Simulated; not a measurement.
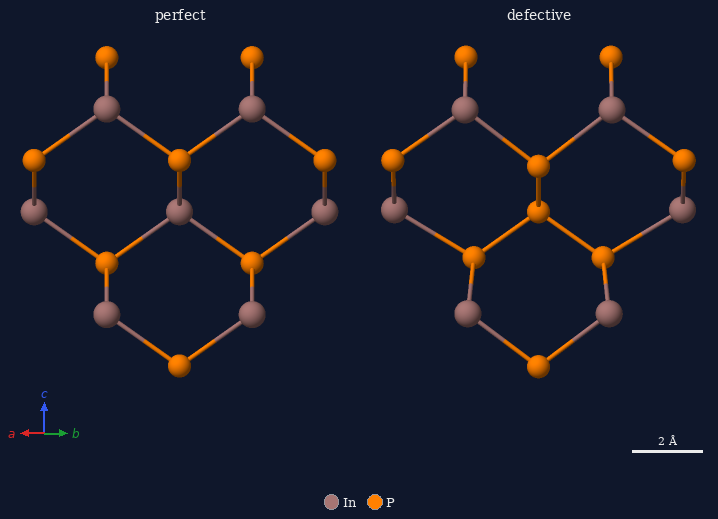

Left: perfect InP. Right: the same region with one point defect, after relaxing the atoms in a supercell of 64 sites. Style: ball-and-stick. Shown: the atoms within 5.4 Å of one point, in a slice 4.2 Å thick across the line of sight, along [110].

Method: DFT, PBEsol, PAW, plane waves. Set-up: plane-wave cutoff 420 eV; k-point mesh 1 × 1 × 1; mesh shifted by (0.25, 0.25, 0.25); no spin polarisation. Fermi-Dirac smearing of 0.01 eV. A uniform background neutralises the charged cell. The axes drawn are those of the host's conventional cell.

Question: What kind of defect was made?

Answer: An indium atom is replaced by phosphorus.

The charge state of the cell is +2.

Question: How does the lattice respond?

Answer: In the host the In atom has 4 P at 2.55 Å; the P atom ends with 4 P at 2.25 to 2.26 Å. Of the host's atoms, a phosphorus atom moves furthest from its site, by 0.29 Å.

Limits of the set-up: the cell is charged, on a uniform background, and energies carry no finite-size correction.

The PBEsol relaxation behind this (64 atoms in its input) took 5 s of wall time on one NVIDIA GB200 GPU, with 8 threads of Arm Neoverse V2. The machine was shared, and the program was a development build.
